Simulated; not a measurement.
Band-structure calculation, with input and output: Cs$_{3}$Sb

- system: Cs$_{3}$Sb (Fm-3m, 4 atoms in the cell)
- method: DFT, PBE, plane waves, PAW, no spin polarisation

The structure was built on a prototype by a generator. The geometry comes from this level: r2SCAN. Figures and captions count atoms from 1; the log counts them from 0 in places.

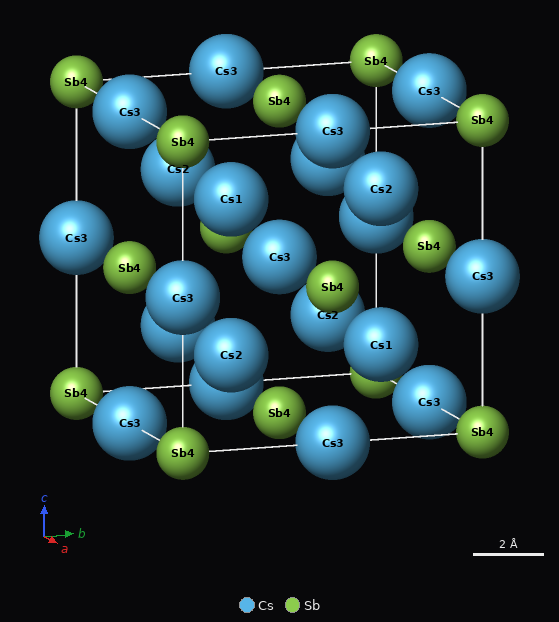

Fig. 1: The structure (spheres-only view of the cell 4 times as large as that of the calculation, set on its symmetry axes, seen slightly off an axis; atoms are numbered from 1 in the order of the input). An atom can appear more than once, as a periodic image.

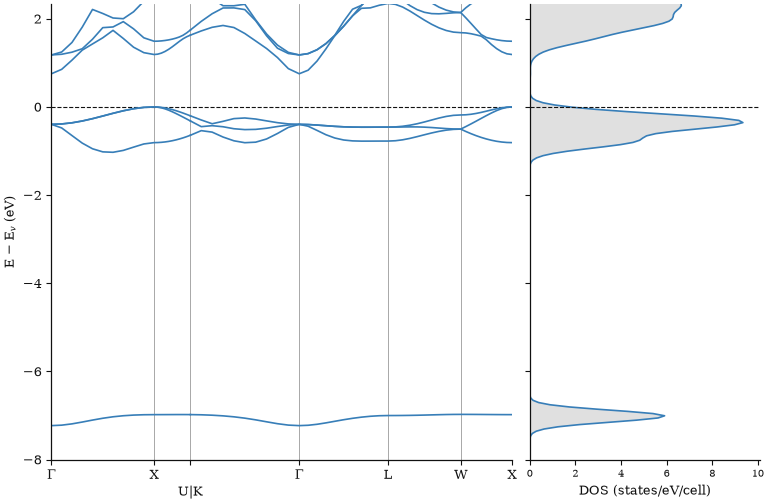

Fig. 2: Band structure along Γ–X–U|K–Γ–L–W–X and density of states (the curve is built from the levels of the k mesh with Gaussians 0.3 eV wide, which also blur the band edges), with energies from the valence-band top. There is a gap of 0.75 eV on this path, indirect, from X to Γ.

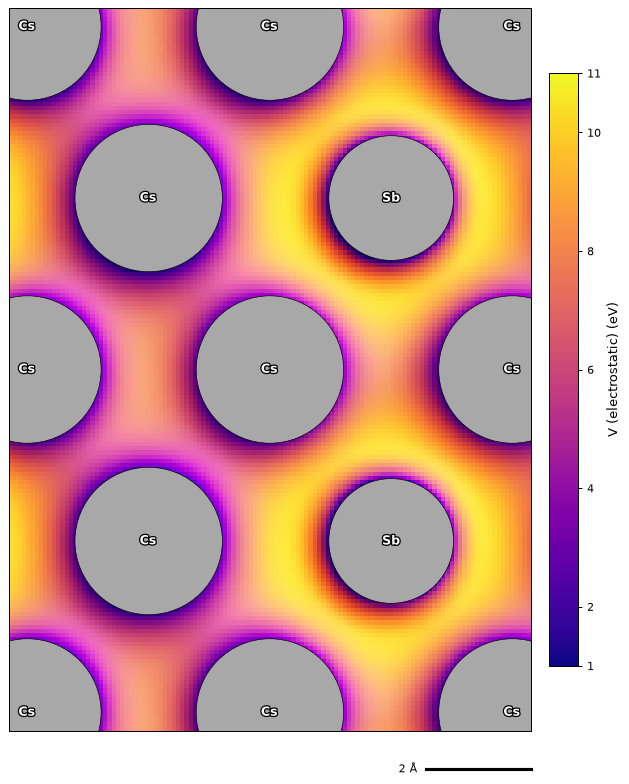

Fig. 3: Electrostatic potential energy of an electron on the (101) plane of the conventional cell. Grey discs, where drawn, cover atomic cores. The section cuts through Cs and Sb sites. Outside the cores the potential energy rises away from the atoms and is highest about 1.9 Å from the nearest atoms; outside the discs it spans about 8 eV, and its zero is arbitrary. In a PAW calculation such maps are meaningful between the atoms, not at the nuclei.

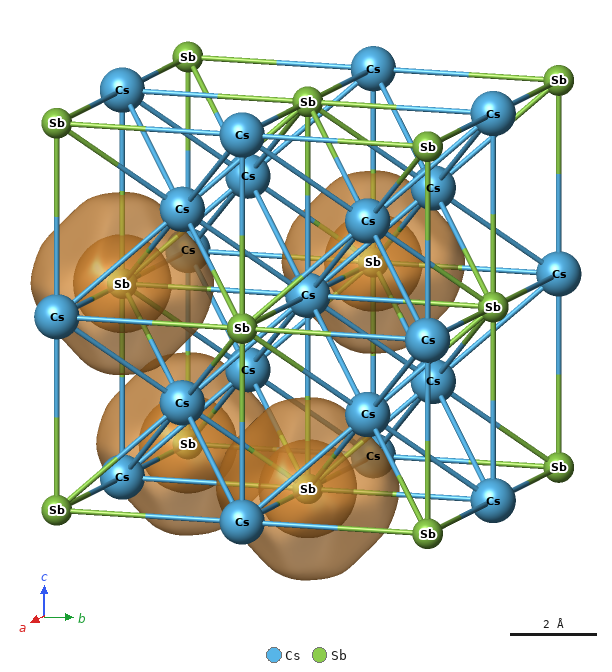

Fig. 4: Isosurface of the ELF at 0.5 (orange), seen slightly off an axis. Core shells and regions of very low density are left out. Sticks mark near contacts. The outline is the cell set on symmetry axes. Profiles from the grid: Cs–Cs (3.99 Å): the ELF is about 0 at the midpoint. Cs–Sb (3.99 Å): the ELF peaks at about 0.65 in the valence shell of Sb, 1.4 Å from its nucleus, and drops to about 0.10 between the two atoms, which marks ionic bonding with no shared pair.

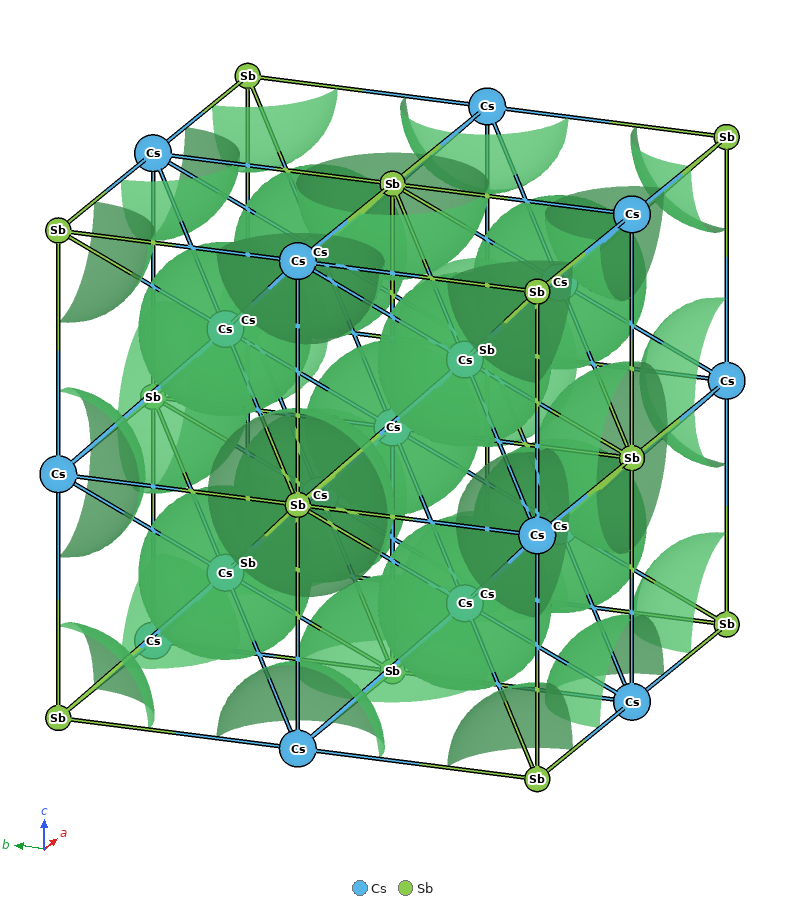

Fig. 5: Isosurface of the valence pseudo-density at 0.1 e/Å³ (green), seen at an oblique angle. Sticks mark near contacts. The outline is the cell set on symmetry axes. At this value the density breaks into separate islands; it holds about 85 % of the electrons treated as valence (semicore included). It is pinched off along the Cs–Cs (3.99 Å), Cs–Sb (3.99 Å) and Cs–Sb (4.61 Å) contacts. On the grid the lowest density along these lines, outside the cores, is 0.04 e/Å³ (Cs–Cs, 3.99 Å), 0.07 e/Å³ (Cs–Sb, 3.99 Å) and 0.04 e/Å³ (Cs–Sb, 4.61 Å).

The input that produced these results follows, with the program's output.

The input:
```yaml
crystal:
  lattice:
    - [0.0, 4.6072858186, 4.6072858186]
    - [4.6072858186, 0.0, 4.6072858186]
    - [4.6072858186, 4.6072858186, 0.0]
  atoms:
    - { symbol: Cs, position: [0.25, 0.25, 0.25] }
    - { symbol: Cs, position: [0.75, 0.75, 0.75] }
    - { symbol: Cs, position: [0.5, 0.5, 0.5] }
    - { symbol: Sb, position: [0.0, 0.0, 0.0] }
kpoints:
  mp_grid: { grid: [6, 6, 6] }
  band_path:
    path:
      - [[0.0, 0.0, 0.0], [0.5, -1.126674242254e-34, 0.5], [0.625, 0.25, 0.625]]
      - [[0.375, 0.375, 0.75], [0.0, 0.0, 0.0], [0.5, 0.5, 0.5], [0.5, 0.25, 0.75], [0.5, -1.126674242254e-34, 0.5]]
    npoints: 10
hamiltonian:
  xc: pbe
scf:
  occupations: { method: fermi_dirac, width: 0.02 }
  n_extra_bands: 5
output:
  forces: true
  stress: true
  eigenvalues: true
  write_density: true
  write_potential: true
  elf: true
  volumetric_format: npy
```

Run as:
```bash
dft run input.yaml --threads 2 --pin off --max-ram 2211MiB --backend cpu --events-out ev --progress --plain --runs-dir out
```

What the program printed:
```
scf.n_extra_bands = 5 over 21 filled bands (N_el = 42.0): the run solves 26 bands
Engine: dft, aarch64-unknown-linux-gnu
Pseudopotentials: kind: paw
Pseudopotential: Cs, paw, valence charge 9, recommended cutoff 420 eV (normal), Cs.paw
Pseudopotential: Sb, paw, valence charge 15, recommended cutoff 420 eV (normal), Sb.paw
Functional definition: PBE
  parameter kappa = 0.804
  parameter beta = 0.06672455060314922
  exchange = pbe_x(kappa = kappa, mu = beta*pi^2/3)
  correlation = pbe_c(beta = beta)
Crystal: 4 atoms, lattice volume = 195.598 Å³
Basis set: ecut = 420 eV, 3839 PW (Γ), exchange–correlation on 90×90×90 points (8 copies of the dense FFT grid, shifted against one another)
Bands: 26, of which v1, the nominal top of the filled ones, is band 21 counted from 1 (20 counted from 0)
Symmetry: 48 space group operations
Space group: Fm-3m (ITA 225), of the structure as read, at distance tolerance 5.8e-5 Å
k-points: 16 of 216
Non-local potential: Cs, projectors of the file, l = 0: 3, l = 1: 2, l = 2: 2, l = 3: 2
Non-local potential: Sb, projectors of the file, l = 0: 2, l = 1: 2, l = 2: 2, l = 3: 2
PAW form: soft (Blöchl's): semilocal exchange-correlation on the pseudo side does not see the compensation charge
PAW one-centre angular grid: Cs, 194 points (default); XC on 64 Gauss nodes
PAW one-centre angular grid: Sb, 590 points (default); XC on 64 Gauss nodes
Initial density: superposition of atomic densities (neutral atoms: chi_scale 0, normalization atom), corrected by the library's trained network
Initial wavefunctions: pseudopotential atomic-orbital guess
Functional: x = pbe(κ = 0.804, μ = 0.2195149727645171), c = pbe(β = 0.06672455060314922)
SCF iter   1: F=—  HF=-23498.138540 eV  |F-HF|=—  |Δ(HF+E_count)|=         —  Δρ=9.66e-4  dr2=3.21e-3  ethr=1.77e-3  ⟨swp⟩=11.2  Hψ=2302  notcnv=0
preconditioner: auto → Resta (q_TF=auto, 2.111 Å⁻¹)  ε∞=2.9  [insulator: Δε(μ)=0.749 eV  Ē_g=9.723 eV  σ=0.020 eV  W_gap=1.00  n_scr=26 (ndim 8)  ℏωp=13.5 eV  f_vac=0.000  D(μ)=0.00/eV (n_scr^D=0)  ε∞_Penn≈2.9]
SCF iter   2: F=—  HF=-23498.139957 eV  |F-HF|=—  |Δ(HF+E_count)|=   1.42e-3  Δρ=4.92e-4  dr2=6.59e-4  ethr=7.65e-6  ⟨swp⟩=3.2  Hψ=1018  notcnv=0  defer=13
SCF iter   3: F=—  HF=-23498.140021 eV  |F-HF|=—  |Δ(HF+E_count)|=   6.39e-5  Δρ=2.01e-4  dr2=1.16e-4  ethr=1.57e-6  ⟨swp⟩=2.0  Hψ=636  notcnv=0  defer=14
SCF iter   4: F=—  HF=-23498.140051 eV  |F-HF|=—  |Δ(HF+E_count)|=   3.04e-5  Δρ=5.76e-5  dr2=1.11e-5  ethr=2.77e-7  ⟨swp⟩=2.9  Hψ=639  notcnv=0  defer=14
SCF iter   5: F=—  HF=-23498.140098 eV  |F-HF|=—  |Δ(HF+E_count)|=   4.68e-5  Δρ=1.06e-5  dr2=2.97e-7  ethr=2.63e-8  ⟨swp⟩=2.7  Hψ=683  notcnv=0  defer=14
SCF iter   6: F=-23498.140098 eV  HF=-23498.140098 eV  |F-HF|=2.29e-8  |Δ(HF+E_count)|=   1.01e-7  Δρ=3.50e-6  dr2=5.07e-8  ethr=2.38e-10  ⟨swp⟩=14.4  Hψ=3273  notcnv=0
SCF 1 converged in 6 iterations: F = -23498.140098 eV  dr2 = 5.07e-8
  greatest PAW one-centre occupation: 0.995 electrons in one spin orbital (limit 2), on the Sb atom at site 3 (counted from 0), in its partial waves of l = 2
NSCF: frozen V_eff on 62 k-points
SCF converged after 6 iterations
Free energy (F): -23498.140098 eV
Harris-Foulkes:  -23498.140098 eV  (|F-HF|=2.29e-8)
Internal energy: -23498.140098 eV  (E = F + TS)
E sigma→0 (E₀):  -23498.140098 eV
Fermi energy:    6.499493 eV
--- Per-component energies (eV) ---
  E_band       = -343.272073
  E_kinetic    = 634.834504
  E_local      = -2727.801608  (includes V_loc(G=0)·N_el)
  E_nonlocal   = 453.306612
  E_hartree    = 1165.857564
  E_xc         = -661.889285
  E_vxc        = -476.486038  (∫ρ·V_xc dr)
  E_paw        = -19776.678945  (= ΣΔE_a)
  E_vpaw       = -558.849523  (= ΣTr[D̂ρ^β])
  E_aug_tail   = -0.000006  (compensation charges beyond the density's cutoff)
  E_ewald      = -2585.768933
  E_smearing   = -0.000000  (= −TS)
  E_closure    = 0.000000  (closes the sum)
  Σ components = -23498.140098   (vs F -23498.140098, Δ=0.00e0)
--- Forces (eV/Å), atoms counted from 1 ---
  atom   1  Cs     0.00000000    -0.00000000     0.00000000
  atom   2  Cs     0.00000000    -0.00000000    -0.00000000
  atom   3  Cs     0.00000000    -0.00000000     0.00000000
  atom   4  Sb    -0.00000000     0.00000000     0.00000000
  max |Σ_I F_I| component: 2.54e-17 eV/Å
--- Stress (GPa, compression-positive) ---
        0.419368       0.000000       0.000000
        0.000000       0.419368      -0.000000
        0.000000      -0.000000       0.419368
  P = ⅓ Tr σ = 0.4194 GPa (4.194 kbar)
--- Band table (eV; the first three rows and the last of 16) ---
  k-point 0: bands = ["-20.9413", "-20.9413", "-20.9413", "-20.9377", "-20.9377", "-17.3744", "-16.4467", "-16.4067", "-4.3167", "-4.3167", "-4.3167", "-3.4831", "-3.4831", "-3.4831", "-3.0792", "-3.0792", "-3.0792", "-1.1240", "5.7100", "5.7100", "5.7100", "6.8575", "7.2843", "7.2843", "9.3350", "9.3350"]
  k-point 1: bands = ["-20.9413", "-20.9413", "-20.9413", "-20.9377", "-20.9377", "-17.3710", "-16.4468", "-16.4108", "-4.3355", "-4.3355", "-4.3343", "-3.4524", "-3.4524", "-3.4157", "-3.1672", "-3.0898", "-3.0898", "-1.0501", "5.4468", "5.6738", "5.6738", "7.5214", "7.5967", "7.5967", "8.9357", "9.2204"]
  k-point 2: bands = ["-20.9413", "-20.9413", "-20.9413", "-20.9377", "-20.9377", "-17.3641", "-16.4443", "-16.4216", "-4.3700", "-4.3700", "-4.3588", "-3.3923", "-3.3923", "-3.3412", "-3.2684", "-3.1132", "-3.1132", "-0.9398", "5.3299", "5.6457", "5.6457", "8.3315", "8.3315", "8.3500", "8.6262", "9.0496"]
  k-point 15: bands = ["-20.9413", "-20.9413", "-20.9412", "-20.9377", "-20.9377", "-17.3562", "-16.4432", "-16.4322", "-4.5034", "-4.4179", "-4.2844", "-3.5890", "-3.2685", "-3.1941", "-3.1755", "-3.1539", "-3.1322", "-0.8705", "5.4396", "5.8028", "5.9645", "7.7305", "7.8294", "8.5278", "8.8221", "8.9407"]
```

File rho_z.tsv:
```
# z_ang	rho[e/angstrom^3]
# format = dft-planar-average/11
# lattice	0.000000000	4.607285819	4.607285819
# lattice	4.607285819	0.000000000	4.607285819
# lattice	4.607285819	4.607285819	0.000000000
# sites	4
# site	55	2.303642909	2.303642909	2.303642909
# site	55	6.910928728	6.910928728	6.910928728
# site	55	4.607285819	4.607285819	4.607285819
# site	51	0.000000000	0.000000000	0.000000000
0.000000	4.538011e-1
0.144793	4.296516e-1
0.289586	3.692982e-1
0.434379	2.997442e-1
0.579172	2.442369e-1
0.723965	2.108316e-1
0.868758	1.945446e-1
1.013551	1.864159e-1
1.158344	1.803683e-1
1.303137	1.746885e-1
1.447930	1.702492e-1
1.592723	1.684461e-1
1.737516	1.701638e-1
1.882309	1.754608e-1
2.027102	1.833161e-1
2.171895	1.914752e-1
2.316688	1.969330e-1
2.461481	1.971838e-1
2.606274	1.915569e-1
2.751067	1.816561e-1
2.895860	1.705522e-1
3.040654	1.613711e-1
3.185447	1.562814e-1
3.330240	1.562814e-1
3.475033	1.613711e-1
3.619826	1.705522e-1
3.764619	1.816561e-1
3.909412	1.915569e-1
4.054205	1.971838e-1
4.198998	1.969330e-1
4.343791	1.914752e-1
4.488584	1.833161e-1
4.633377	1.754608e-1
4.778170	1.701638e-1
4.922963	1.684461e-1
5.067756	1.702492e-1
5.212549	1.746885e-1
5.357342	1.803683e-1
5.502135	1.864159e-1
5.646928	1.945446e-1
5.791721	2.108316e-1
5.936514	2.442369e-1
6.081307	2.997442e-1
6.226100	3.692982e-1
6.370893	4.296516e-1
```

File v_z.tsv:
```
# z_ang	v_es[eV]	v_tot[eV]
# format = dft-planar-average/11
# xc	pbe
# density_cutoff_ev	1680
# datasets	Cs=:simpson_from_first_knot:soft	Sb=:simpson_from_first_knot:soft
# lattice	0.000000000	4.607285819	4.607285819
# lattice	4.607285819	0.000000000	4.607285819
# lattice	4.607285819	4.607285819	0.000000000
# sites	4
# site	55	2.303642909	2.303642909	2.303642909
# site	55	6.910928728	6.910928728	6.910928728
# site	55	4.607285819	4.607285819	4.607285819
# site	51	0.000000000	0.000000000	0.000000000
0.000000	4.978977e0	-2.970763e0
0.144793	4.950436e0	-2.982718e0
0.289586	4.843733e0	-3.097529e0
0.434379	4.654591e0	-3.271836e0
0.579172	4.443131e0	-3.438299e0
0.723965	4.290498e0	-3.650069e0
0.868758	4.244927e0	-3.738183e0
1.013551	4.298048e0	-3.652228e0
1.158344	4.393284e0	-3.601422e0
1.303137	4.457135e0	-3.615895e0
1.447930	4.444058e0	-3.669299e0
1.592723	4.355494e0	-3.790368e0
1.737516	4.207981e0	-3.951251e0
1.882309	3.984779e0	-4.165176e0
2.027102	3.667951e0	-4.447797e0
2.171895	3.306263e0	-4.742394e0
2.316688	2.992762e0	-4.965593e0
2.461481	2.806341e0	-5.067736e0
2.606274	2.774701e0	-5.036583e0
2.751067	2.865411e0	-4.845164e0
2.895860	3.000114e0	-4.571322e0
3.040654	3.098135e0	-4.376291e0
3.185447	3.133354e0	-4.299382e0
3.330240	3.133354e0	-4.299382e0
3.475033	3.098135e0	-4.376291e0
3.619826	3.000114e0	-4.571322e0
3.764619	2.865411e0	-4.845164e0
3.909412	2.774701e0	-5.036583e0
4.054205	2.806341e0	-5.067736e0
4.198998	2.992762e0	-4.965593e0
4.343791	3.306263e0	-4.742394e0
4.488584	3.667951e0	-4.447797e0
4.633377	3.984779e0	-4.165176e0
4.778170	4.207981e0	-3.951251e0
4.922963	4.355494e0	-3.790368e0
5.067756	4.444058e0	-3.669299e0
5.212549	4.457135e0	-3.615895e0
5.357342	4.393284e0	-3.601422e0
5.502135	4.298048e0	-3.652228e0
5.646928	4.244927e0	-3.738183e0
5.791721	4.290498e0	-3.650069e0
5.936514	4.443131e0	-3.438299e0
6.081307	4.654591e0	-3.271836e0
6.226100	4.843733e0	-3.097529e0
6.370893	4.950436e0	-2.982718e0
```

Key numbers:

| quantity | value |
| --- | --- |
| outcome | converged |
| space group (tolerance 0.01 Å) | Fm-3m (225) |
| electrons treated | 42 |
| free energy | −23498.1401 eV |
| Fermi energy | 6.499 eV |
| gap on the k-point mesh | 0.75 eV |
| pressure | 0.42 GPa |
| largest force (length of the vector) | under 0.001 eV/Å |
| hardware | 2 threads of Arm Neoverse V1, 24 GiB of memory available, shared host |
| wall time | 6.6 s (CPU time 13 s) |
| peak memory | 0.5 GiB |

Remarks:

Spin-orbit coupling is left out, which matters for Sb.
